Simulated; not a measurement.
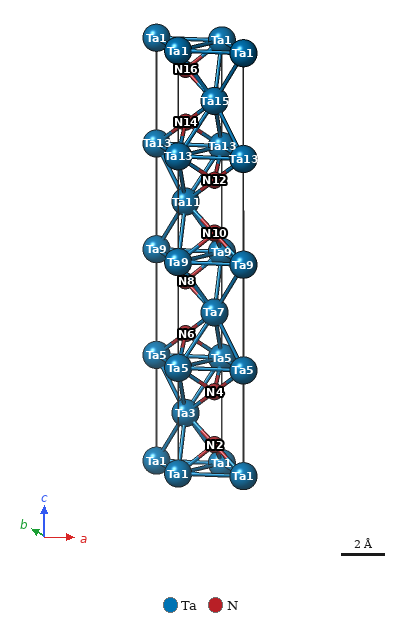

*The input geometry (ball-and-stick view of the cell of the calculation, seen slightly off an axis; atoms are numbered from 1 in the order of the input).*

Near neighbours in the crystal (not all of them lie inside the picture): Ta has 6 N at 2.21 Å and 12 Ta at 3.12 to 3.13 Å; N has 6 Ta at 2.21 Å.

## Geometry relaxation of TaN (part 1 of 2)

- system: TaN (P6₃/mmc, 16 atoms in the cell)
- method: DFT PBE, scalar-relativistic, plane waves, PAW

The structure was built on a prototype by a generator; it need not be a known phase. The run did not end well. It belongs to a series of runs on one base structure; here: stacking ABACABAC. Figures and captions count atoms from 1; the log counts them from 0 in places.

### The input
```yaml
crystal:
  lattice:
    - [3.1298722571, 0.0, 0.0]
    - [-1.5649361286, 2.7105488853, 0.0]
    - [0.0, 0.0, 20.316347587]
  atoms:
    - { symbol: Ta, position: [0.0, 0.0, 0.0] }
    - { symbol: "N", position: [0.6666666667, 0.3333333333, 0.0625] }
    - { symbol: Ta, position: [0.3333333333, 0.6666666667, 0.125] }
    - { symbol: "N", position: [0.6666666667, 0.3333333333, 0.1875] }
    - { symbol: Ta, position: [0.0, 0.0, 0.25] }
    - { symbol: "N", position: [0.3333333333, 0.6666666667, 0.3125] }
    - { symbol: Ta, position: [0.6666666667, 0.3333333333, 0.375] }
    - { symbol: "N", position: [0.3333333333, 0.6666666667, 0.4375] }
    - { symbol: Ta, position: [0.0, 0.0, 0.5] }
    - { symbol: "N", position: [0.6666666667, 0.3333333333, 0.5625] }
    - { symbol: Ta, position: [0.3333333333, 0.6666666667, 0.625] }
    - { symbol: "N", position: [0.6666666667, 0.3333333333, 0.6875] }
    - { symbol: Ta, position: [0.0, 0.0, 0.75] }
    - { symbol: "N", position: [0.3333333333, 0.6666666667, 0.8125] }
    - { symbol: Ta, position: [0.6666666667, 0.3333333333, 0.875] }
    - { symbol: "N", position: [0.3333333333, 0.6666666667, 0.9375] }
basis:
  ecutwfc: 420
kpoints:
  mp_grid: { grid: [12, 12, 3] }
hamiltonian:
  xc: pbe
scf:
  occupations: { method: gaussian, width: 0.1 }
output:
  forces: true
  stress: true
  eigenvalues: true
  populations: true
relax:
  adjacent_minimum: "off"
  f_tol: 0.01
  max_steps: 45
  cell: { stress_tol: 0.05 }
```

Run as:
```bash
dft run input.yaml --threads 1 --pin off --max-ram 2560MiB --backend cpu --events-out ev --progress --plain --runs-dir out
```

### The program's output
```
Engine: dft, aarch64-unknown-linux-gnu
Pseudopotentials: kind: paw
Pseudopotential: Ta, paw, valence charge 13, recommended cutoff 420 eV (normal), Ta.paw
Pseudopotential: N, paw, valence charge 5, recommended cutoff 420 eV (normal), N.paw
Functional definition: PBE
  parameter kappa = 0.804
  parameter beta = 0.06672455060314922
  exchange = pbe_x(kappa = kappa, mu = beta*pi^2/3)
  correlation = pbe_c(beta = beta)
Crystal: 16 atoms, lattice volume = 172.357 Å³
Basis set: ecut = 420 eV, 3343 PW (Γ), exchange–correlation on 48×48×288 points (8 copies of the dense FFT grid, shifted against one another)
Bands: 88, of which v1, the nominal top of the filled ones, is band 72 counted from 1 (71 counted from 0)
Symmetry: 48 space group operations
Space group: P63/mmc (ITA 194), of the structure as read, at distance tolerance 5.6e-5 Å
k-points: 38 of 432
Non-local potential: Ta, projectors of the file, l = 0: 3, l = 1: 2, l = 2: 2, l = 3: 1
Non-local potential: N, projectors of the file, l = 0: 2, l = 1: 2, l = 2: 1
PAW form: soft (Blöchl's): semilocal exchange-correlation on the pseudo side does not see the compensation charge
PAW one-centre angular grid: Ta, 590 points (default); XC on 64 Gauss nodes
PAW one-centre angular grid: N, 110 points (default); XC on 64 Gauss nodes
Initial density: superposition of atomic densities (neutral atoms: chi_scale 0, normalization atom), corrected by the library's trained network
Initial wavefunctions: pseudopotential atomic-orbital guess
Functional: x = pbe(κ = 0.804, μ = 0.2195149727645171), c = pbe(β = 0.06672455060314922)
SCF iter   1: F=—  HF=-82542.981074 eV  |F-HF|=—  |Δ(HF+E_count)|=         —  Δρ=9.22e-3  dr2=1.59e-1  ethr=1.77e-3  ⟨swp⟩=5.8  Hψ=12749  notcnv=0
preconditioner: auto → Kerker (q_TF=auto, 2.648 Å⁻¹)  [metal: Δε(μ)=0.006 eV  Ē_g=9.612 eV  σ=0.100 eV  W_gap=0.03  n_scr=70 (ndim 8)  ℏωp=25.3 eV  f_vac=0.000  D(μ)=7.19/eV (n_scr^D=70)]
SCF iter   2: F=—  HF=-82542.956353 eV  |F-HF|=—  |Δ(HF+E_count)|=   2.47e-2  Δρ=4.99e-3  dr2=4.86e-2  ethr=1.10e-4  ⟨swp⟩=1.1  Hψ=3916  notcnv=0
SCF iter   3: F=—  HF=-82542.946984 eV  |F-HF|=—  |Δ(HF+E_count)|=   9.37e-3  Δρ=7.59e-4  dr2=8.31e-4  ethr=3.37e-5  ⟨swp⟩=2.0  Hψ=4157  notcnv=0
SCF iter   4: F=—  HF=-82542.946899 eV  |F-HF|=—  |Δ(HF+E_count)|=   8.50e-5  Δρ=2.12e-4  dr2=7.04e-5  ethr=5.77e-7  ⟨swp⟩=2.0  Hψ=4607  notcnv=0
SCF iter   5: F=—  HF=-82542.946963 eV  |F-HF|=—  |Δ(HF+E_count)|=   6.47e-5  Δρ=4.29e-5  dr2=3.59e-6  ethr=4.89e-8  ⟨swp⟩=2.0  Hψ=4418  notcnv=0  defer=1
SCF iter   6: F=-82542.946963 eV  HF=-82542.946963 eV  |F-HF|=1.82e-8  |Δ(HF+E_count)|=   3.92e-7  Δρ=7.28e-6  dr2=6.31e-8  ethr=6.94e-11  ⟨swp⟩=8.8  Hψ=16045  notcnv=0
SCF 1 converged in 6 iterations: F = -82542.946963 eV  dr2 = 6.31e-8
  greatest PAW one-centre occupation: 0.999 electrons in one spin orbital (limit 2), on the Ta atom at site 14 (counted from 0), in its partial waves of l = 0
relax step   1: F+E_penalty+E_count = -82542.94696309 eV  Δ(F+E_penalty+E_count) = +0.000e0 eV  max|allowed force component| = 3.462e-1 eV/Å  Δτ_max = 0.0000 Å  P = +0.855 GPa  Ω = 172.357 Å³  (6 SCF iters, dr2 threshold 1.00e-7 eV, accepted)
Crystal: 16 atoms, lattice volume = 172.456 Å³
Basis set: ecut = 420 eV, 3359 PW (Γ), exchange–correlation on 48×48×288 points (8 copies of the dense FFT grid, shifted against one another)
Initial density: handed on by an earlier stage of this run
Initial wavefunctions: those handed on with the density
iter 1 solved again at ethr=1.08e-4 eV; its pass at ethr=3.10e-3 eV (dr2=1.56e-1 eV) is discarded
SCF iter   1: F=—  HF=-82543.886090 eV  |F-HF|=—  |Δ(HF+E_count)|=         —  Δρ=9.33e-3  dr2=1.57e-1  ethr=1.08e-4  ⟨swp⟩=1.4  Hψ=19422  notcnv=0
preconditioner: auto → Kerker (q_TF=auto, 2.648 Å⁻¹)  [metal: Δε(μ)=0.010 eV  Ē_g=9.707 eV  σ=0.100 eV  W_gap=0.05  n_scr=58 (ndim 8)  ℏωp=25.3 eV  f_vac=0.000  D(μ)=6.36/eV (n_scr^D=58)]
SCF iter   2: F=—  HF=-82543.855048 eV  |F-HF|=—  |Δ(HF+E_count)|=   3.10e-2  Δρ=5.71e-3  dr2=6.46e-2  ethr=1.08e-4  ⟨swp⟩=1.1  Hψ=3346  notcnv=0
SCF iter   3: F=—  HF=-82543.833348 eV  |F-HF|=—  |Δ(HF+E_count)|=   2.17e-2  Δρ=8.14e-4  dr2=6.60e-4  ethr=4.48e-5  ⟨swp⟩=2.7  Hψ=5665  notcnv=0
SCF iter   4: F=—  HF=-82543.833162 eV  |F-HF|=—  |Δ(HF+E_count)|=   1.86e-4  Δρ=1.08e-4  dr2=1.20e-5  ethr=4.58e-7  ⟨swp⟩=2.8  Hψ=6019  notcnv=0
iter 5 did not close the SCF: its close was put off for the readings that it lacked (scf_convergence_deferred on its scf_iter line)
SCF iter   5: F=-82543.833164 eV  HF=-82543.833164 eV  |F-HF|=1.42e-7  |Δ(HF+E_count)|=   1.79e-6  Δρ=2.71e-5  dr2=7.78e-7  ethr=8.35e-9  ⟨swp⟩=2.0  Hψ=4870  notcnv=0
SCF iter   6: F=-82543.833164 eV  HF=-82543.833164 eV  |F-HF|=2.74e-9  |Δ(HF+E_count)|=   1.18e-7  Δρ=6.57e-6  dr2=4.64e-8  ethr=5.40e-10  ⟨swp⟩=5.8  Hψ=14665  notcnv=0
SCF 2 converged in 6 iterations: F = -82543.833164 eV  dr2 = 4.64e-8
relax step   2: F+E_penalty+E_count = -82543.83316388 eV  Δ(F+E_penalty+E_count) = -8.862e-1 eV  max|allowed force component| = 4.782e-1 eV/Å  Δτ_max = 0.0090 Å  P = -0.149 GPa  Ω = 172.456 Å³  energy of the carried Pulay correction = -3.059e-4 eV  (6 SCF iters, dr2 threshold 1.60e-6 eV, accepted)
Crystal: 16 atoms, lattice volume = 171.375 Å³
Basis set: ecut = 420 eV, 3267 PW (Γ), exchange–correlation on 48×48×288 points (8 copies of the dense FFT grid, shifted against one another)
iter 1 solved again at ethr=1.09e-4 eV; its pass at ethr=3.10e-3 eV (dr2=1.57e-1 eV) is discarded
SCF iter   1: F=—  HF=-82544.238575 eV  |F-HF|=—  |Δ(HF+E_count)|=         —  Δρ=9.27e-3  dr2=1.57e-1  ethr=1.09e-4  ⟨swp⟩=1.3  Hψ=19458  notcnv=0
preconditioner: auto → Kerker (q_TF=auto, 2.650 Å⁻¹)  [metal: Δε(μ)=0.028 eV  Ē_g=9.712 eV  σ=0.100 eV  W_gap=0.16  n_scr=60 (ndim 8)  ℏωp=25.4 eV  f_vac=0.000  D(μ)=6.41/eV (n_scr^D=60)]
SCF iter   2: F=—  HF=-82544.209946 eV  |F-HF|=—  |Δ(HF+E_count)|=   2.86e-2  Δρ=5.73e-3  dr2=6.53e-2  ethr=1.09e-4  ⟨swp⟩=1.0  Hψ=3344  notcnv=0
SCF iter   3: F=—  HF=-82544.188971 eV  |F-HF|=—  |Δ(HF+E_count)|=   2.10e-2  Δρ=8.09e-4  dr2=6.99e-4  ethr=4.54e-5  ⟨swp⟩=2.5  Hψ=5304  notcnv=0
SCF iter   4: F=—  HF=-82544.188207 eV  |F-HF|=—  |Δ(HF+E_count)|=   7.65e-4  Δρ=9.49e-5  dr2=1.18e-5  ethr=4.86e-7  ⟨swp⟩=2.4  Hψ=5837  notcnv=0
iter 5 did not close the SCF: its close was put off for the readings that it lacked (scf_convergence_deferred on its scf_iter line)
SCF iter   5: F=-82544.188208 eV  HF=-82544.188208 eV  |F-HF|=2.93e-7  |Δ(HF+E_count)|=   1.79e-6  Δρ=2.30e-5  dr2=7.67e-7  ethr=8.21e-9  ⟨swp⟩=2.2  Hψ=4839  notcnv=0
SCF iter   6: F=-82544.188208 eV  HF=-82544.188208 eV  |F-HF|=5.66e-8  |Δ(HF+E_count)|=   1.95e-8  Δρ=6.53e-6  dr2=8.02e-8  ethr=5.32e-10  ⟨swp⟩=6.1  Hψ=14481  notcnv=0
SCF 3 converged in 6 iterations: F = -82544.188208 eV  dr2 = 8.02e-8
  greatest PAW one-centre occupation: 0.999 electrons in one spin orbital (limit 2), on the Ta atom at site 12 (counted from 0), in its partial waves of l = 0
relax step   3: F+E_penalty+E_count = -82544.18820830 eV  Δ(F+E_penalty+E_count) = -3.550e-1 eV  max|allowed force component| = 6.680e-1 eV/Å  Δτ_max = 0.0151 Å  P = +1.827 GPa  Ω = 171.375 Å³  energy of the carried Pulay correction = +3.045e-3 eV  (6 SCF iters, dr2 threshold 1.60e-6 eV, accepted)
Crystal: 16 atoms, lattice volume = 173.379 Å³
Basis set: ecut = 420 eV, 3291 PW (Γ), exchange–correlation on 48×48×288 points (8 copies of the dense FFT grid, shifted against one another)
iter 1 solved again at ethr=2.61e-5 eV; its pass at ethr=3.10e-3 eV (dr2=3.76e-2 eV) is discarded
SCF iter   1: F=—  HF=-82544.275211 eV  |F-HF|=—  |Δ(HF+E_count)|=         —  Δρ=3.61e-3  dr2=3.82e-2  ethr=2.61e-5  ⟨swp⟩=1.9  Hψ=15552  notcnv=0
preconditioner: auto → Kerker (q_TF=auto, 2.645 Å⁻¹)  [metal: Δε(μ)=0.006 eV  Ē_g=9.617 eV  σ=0.100 eV  W_gap=0.03  n_scr=60 (ndim 8)  ℏωp=25.2 eV  f_vac=0.000  D(μ)=6.99/eV (n_scr^D=72)]
SCF iter   2: F=—  HF=-82544.270805 eV  |F-HF|=—  |Δ(HF+E_count)|=   4.41e-3  Δρ=2.03e-3  dr2=1.37e-2  ethr=2.61e-5  ⟨swp⟩=1.0  Hψ=3344  notcnv=0
SCF iter   3: F=—  HF=-82544.268471 eV  |F-HF|=—  |Δ(HF+E_count)|=   2.33e-3  Δρ=3.96e-4  dr2=4.03e-4  ethr=9.50e-6  ⟨swp⟩=1.7  Hψ=3576  notcnv=0
SCF iter   4: F=—  HF=-82544.267971 eV  |F-HF|=—  |Δ(HF+E_count)|=   5.01e-4  Δρ=1.31e-4  dr2=2.91e-5  ethr=2.80e-7  ⟨swp⟩=2.0  Hψ=4521  notcnv=0
iter 5 did not close the SCF: its close was put off for the readings that it lacked (scf_convergence_deferred on its scf_iter line)
SCF iter   5: F=-82544.267966 eV  HF=-82544.267966 eV  |F-HF|=5.77e-8  |Δ(HF+E_count)|=   4.60e-6  Δρ=2.42e-5  dr2=6.93e-7  ethr=2.02e-8  ⟨swp⟩=2.1  Hψ=4664  notcnv=0
SCF iter   6: F=-82544.267966 eV  HF=-82544.267966 eV  |F-HF|=5.76e-9  |Δ(HF+E_count)|=  5.82e-11  Δρ=4.44e-6  dr2=3.09e-8  ethr=4.81e-10  ⟨swp⟩=5.6  Hψ=14383  notcnv=0
the search or the solves at the SCF's close seem to have found levels that the self-consistency loop had missed (the run counts 1). By its estimate they hold under 1e-12 electrons; where the run keeps them, the occupations were computed again with them
SCF 4 converged in 6 iterations: F = -82544.267966 eV  dr2 = 3.09e-8
relax step   4: F+E_penalty+E_count = -82544.26796594 eV  Δ(F+E_penalty+E_count) = -7.976e-2 eV  max|allowed force component| = 2.301e-1 eV/Å  Δτ_max = 0.0236 Å  P = -2.080 GPa  Ω = 173.379 Å³  energy of the carried Pulay correction = -3.148e-3 eV  (6 SCF iters, dr2 threshold 1.60e-6 eV, accepted)
Crystal: 16 atoms, lattice volume = 172.248 Å³
iter 1 solved again at ethr=9.54e-6 eV; its pass at ethr=3.10e-3 eV (dr2=1.37e-2 eV) is discarded
SCF iter   1: F=—  HF=-82544.294370 eV  |F-HF|=—  |Δ(HF+E_count)|=         —  Δρ=2.14e-3  dr2=1.38e-2  ethr=9.54e-6  ⟨swp⟩=2.7  Hψ=15789  notcnv=0
preconditioner: auto → Kerker (q_TF=auto, 2.648 Å⁻¹)  [metal: Δε(μ)=0.005 eV  Ē_g=9.686 eV  σ=0.100 eV  W_gap=0.03  n_scr=60 (ndim 8)  ℏωp=25.3 eV  f_vac=0.000  D(μ)=6.73/eV (n_scr^D=60)]
SCF iter   2: F=—  HF=-82544.292675 eV  |F-HF|=—  |Δ(HF+E_count)|=   1.70e-3  Δρ=1.12e-3  dr2=4.41e-3  ethr=9.54e-6  ⟨swp⟩=1.2  Hψ=3352  notcnv=0
SCF iter   3: F=—  HF=-82544.291879 eV  |F-HF|=—  |Δ(HF+E_count)|=   7.96e-4  Δρ=2.79e-4  dr2=2.41e-4  ethr=3.06e-6  ⟨swp⟩=1.7  Hψ=3593  notcnv=0
SCF iter   4: F=—  HF=-82544.291698 eV  |F-HF|=—  |Δ(HF+E_count)|=   1.80e-4  Δρ=7.36e-5  dr2=9.95e-6  ethr=1.67e-7  ⟨swp⟩=2.0  Hψ=4506  notcnv=0
iter 5 did not close the SCF: its close was put off for the readings that it lacked (scf_convergence_deferred on its scf_iter line)
SCF iter   5: F=-82544.291696 eV  HF=-82544.291696 eV  |F-HF|=5.26e-8  |Δ(HF+E_count)|=   2.01e-6  Δρ=1.49e-5  dr2=2.80e-7  ethr=6.91e-9  ⟨swp⟩=2.0  Hψ=4798  notcnv=0
SCF iter   6: F=-82544.291696 eV  HF=-82544.291696 eV  |F-HF|=3.84e-9  |Δ(HF+E_count)|=   3.46e-9  Δρ=2.82e-6  dr2=1.29e-8  ethr=1.94e-10  ⟨swp⟩=4.7  Hψ=13675  notcnv=0
the search or the solves at the SCF's close seem to have found levels that the self-consistency loop had missed (the run counts 1). By its estimate they hold under 1e-12 electrons; where the run keeps them, the occupations were computed again with them
SCF 5 converged in 6 iterations: F = -82544.291696 eV  dr2 = 1.29e-8
relax step   5: F+E_penalty+E_count = -82544.29169632 eV  Δ(F+E_penalty+E_count) = -2.373e-2 eV  max|allowed force component| = 2.078e-2 eV/Å  Δτ_max = 0.0114 Å  P = +0.180 GPa  Ω = 172.248 Å³  energy of the carried Pulay correction = +3.378e-4 eV  (6 SCF iters, dr2 threshold 1.60e-6 eV, accepted)
Crystal: 16 atoms, lattice volume = 172.344 Å³
iter 1 solved again at ethr=4.86e-8 eV; its pass at ethr=3.10e-3 eV (dr2=6.99e-5 eV) is discarded
SCF iter   1: F=—  HF=-82544.291633 eV  |F-HF|=—  |Δ(HF+E_count)|=         —  Δρ=1.78e-4  dr2=7.46e-5  ethr=4.86e-8  ⟨swp⟩=2.8  Hψ=14754  notcnv=0
preconditioner: auto → Kerker (q_TF=auto, 2.648 Å⁻¹)  [metal: Δε(μ)=0.016 eV  Ē_g=9.682 eV  σ=0.100 eV  W_gap=0.09  n_scr=60 (ndim 8)  ℏωp=25.3 eV  f_vac=0.000  D(μ)=6.67/eV (n_scr^D=60)]
SCF iter   2: F=—  HF=-82544.291539 eV  |F-HF|=—  |Δ(HF+E_count)|=   9.33e-5  Δρ=9.61e-5  dr2=2.41e-5  ethr=4.86e-8  ⟨swp⟩=1.1  Hψ=3349  notcnv=0
SCF iter   3: F=—  HF=-82544.291535 eV  |F-HF|=—  |Δ(HF+E_count)|=   4.65e-6  Δρ=2.73e-5  dr2=1.78e-6  ethr=1.68e-8  ⟨swp⟩=1.7  Hψ=3557  notcnv=0
iter 4 did not close the SCF: its close was put off for the readings that it lacked (scf_convergence_deferred on its scf_iter line)
SCF iter   4: F=-82544.291534 eV  HF=-82544.291534 eV  |F-HF|=3.25e-8  |Δ(HF+E_count)|=   3.96e-7  Δρ=6.78e-6  dr2=8.19e-8  ethr=1.23e-9  ⟨swp⟩=2.0  Hψ=4746  notcnv=0
iter 5 did not close the SCF: its close was put off for the readings that it lacked (scf_convergence_deferred on its scf_iter line)
SCF iter   5: F=-82544.291534 eV  HF=-82544.291534 eV  |F-HF|=4.07e-10  |Δ(HF+E_count)|=   1.11e-8  Δρ=1.37e-6  dr2=2.20e-9  ethr=5.69e-11  ⟨swp⟩=2.2  Hψ=4897  notcnv=0
SCF iter   6: F=-82544.291534 eV  HF=-82544.291534 eV  |F-HF|=2.91e-11  |Δ(HF+E_count)|=  5.82e-11  Δρ=2.37e-7  dr2=7.56e-11  ethr=1.53e-12  ⟨swp⟩=1.6  Hψ=9259  notcnv=0
SCF 6 converged in 6 iterations: F = -82544.291534 eV  dr2 = 7.56e-11
relax step   6: F+E_penalty+E_count = -82544.29153442 eV  Δ(F+E_penalty+E_count) = +1.619e-4 eV  max|allowed force component| = 1.237e-3 eV/Å  Δτ_max = 0.0011 Å  P = -0.021 GPa  Ω = 172.344 Å³  energy of the carried Pulay correction = +4.187e-5 eV  (6 SCF iters, dr2 threshold 9.16e-8 eV, accepted)
Basis set: ecut = 420 eV, 3291 PW (Γ), exchange–correlation on 40×40×300 points (8 copies of the dense FFT grid, shifted against one another)
Initial wavefunctions: pseudopotential atomic-orbital guess (no wavefunctions were taken with the density)
iter 1 solved again at ethr=1.04e-7 eV; its pass at ethr=3.10e-3 eV (dr2=1.49e-4 eV) is discarded
SCF iter   1: F=—  HF=-82544.352150 eV  |F-HF|=—  |Δ(HF+E_count)|=         —  Δρ=9.06e-4  dr2=1.60e-4  ethr=1.04e-7  ⟨swp⟩=3.4  Hψ=21355  notcnv=0
preconditioner: auto → Kerker (q_TF=auto, 2.648 Å⁻¹)  [metal: Δε(μ)=0.015 eV  Ē_g=9.682 eV  σ=0.100 eV  W_gap=0.08  n_scr=60 (ndim 8)  ℏωp=25.3 eV  f_vac=0.000  D(μ)=6.68/eV (n_scr^D=60)]
SCF iter   2: F=—  HF=-82544.352742 eV  |F-HF|=—  |Δ(HF+E_count)|=   5.92e-4  Δρ=4.75e-4  dr2=3.66e-5  ethr=1.04e-7  ⟨swp⟩=2.0  Hψ=4551  notcnv=0
SCF iter   3: F=—  HF=-82544.352938 eV  |F-HF|=—  |Δ(HF+E_count)|=   1.95e-4  Δρ=5.53e-5  dr2=6.60e-7  ethr=2.54e-8  ⟨swp⟩=2.0  Hψ=4852  notcnv=0
SCF iter   4: F=—  HF=-82544.352929 eV  |F-HF|=—  |Δ(HF+E_count)|=   8.44e-6  Δρ=5.20e-6  dr2=2.47e-8  ethr=4.58e-10  ⟨swp⟩=2.0  Hψ=4873  notcnv=0
SCF iter   5: F=—  HF=-82544.352929 eV  |F-HF|=—  |Δ(HF+E_count)|=   2.02e-8  Δρ=6.91e-7  dr2=8.15e-10  ethr=1.72e-11  ⟨swp⟩=2.6  Hψ=5420  notcnv=0
SCF iter   6: F=-82544.352929 eV  HF=-82544.352929 eV  |F-HF|=1.46e-11  |Δ(HF+E_count)|=  1.89e-10  Δρ=1.05e-7  dr2=1.24e-11  ethr=1.00e-12  ⟨swp⟩=5.6  Hψ=11643  notcnv=0
SCF 7 converged in 6 iterations: F = -82544.352929 eV  dr2 = 1.24e-11
relax step   7: F+E_penalty+E_count = -82544.35292934 eV  Δ(F+E_penalty+E_count) = -6.139e-2 eV  max|allowed force component| = 3.558e-3 eV/Å  Δτ_max = 0.0000 Å  P = +0.314 GPa  Ω = 172.344 Å³  stress off target by 1.26e0 GPa  SCF on the basis re-selected at this cell (its energy is not comparable with the rows above)  (6 SCF iters)
basis re-selected at this cell: Δ(F+E_penalty+E_count) = -6.139e-2 eV, ΔP = +0.335 GPa vs the last step (what re-selecting the basis moved, of the pressure what is left beyond the Pulay correction that the steps carried, after the strain that the cell walked since its last selection, with what the two solves' SCF thresholds leave and, on support functions, any second-order correction that the steps lacked; it is no measure of the basis error at this ecutwfc). The dense FFT grid was sized anew with the basis: this SCF ran on 20×20×150 points, the steps before it on 24×24×144, so part of this shift can come from that change (see relax.cell in the input reference). This SCF's stress stands 1.26e0 GPa from its target on what of the cell is left free (relax.cell.stress_tol is 5.00e-2 GPa) and its largest allowed force component is 3.56e-3 eV/Å (relax.f_tol is 1.00e-2 eV/Å): not within both, so this SCF does not close the relaxation
Crystal: 16 atoms, lattice volume = 172.518 Å³
iter 1 solved again at ethr=4.75e-7 eV; its pass at ethr=3.10e-3 eV (dr2=6.84e-4 eV) is discarded
SCF iter   1: F=—  HF=-82544.355464 eV  |F-HF|=—  |Δ(HF+E_count)|=         —  Δρ=6.37e-4  dr2=8.05e-4  ethr=4.75e-7  ⟨swp⟩=3.3  Hψ=16040  notcnv=0
```

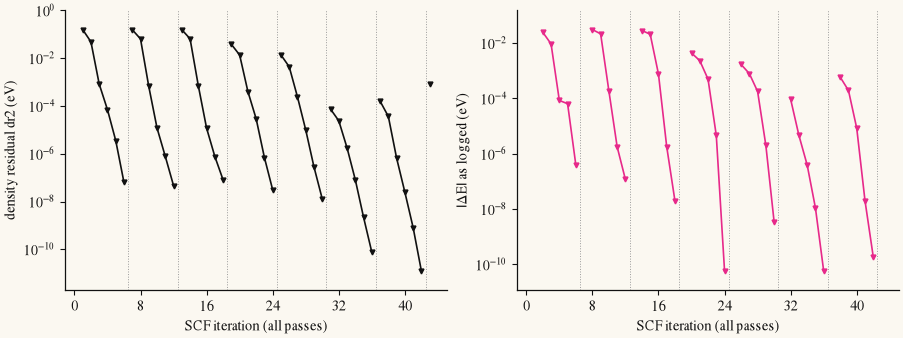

*Convergence of the self-consistent field: density residual dr2 and size of the energy change against the SCF iteration. Dotted lines part the SCF passes that the log prints in full.*

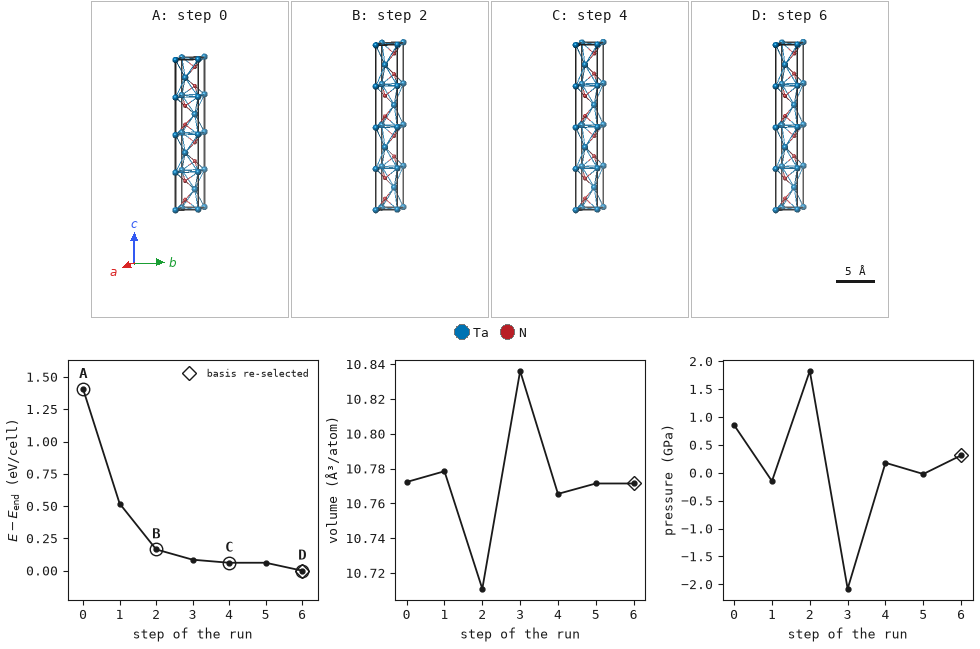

*Frames of the relaxation (ball-and-stick view of the cell of the calculation, seen slightly off an axis) above the curves, on which the letters mark them (the first geometry is step 0 here and step 1 in the log).*

Timing: the PBE cell relaxation behind this (16 atoms in its input) was stopped at its time limit after 8.4 min of wall time on one thread of Arm Neoverse N1, with a peak memory of 0.7 GiB. The host was shared, and the program was a development build.
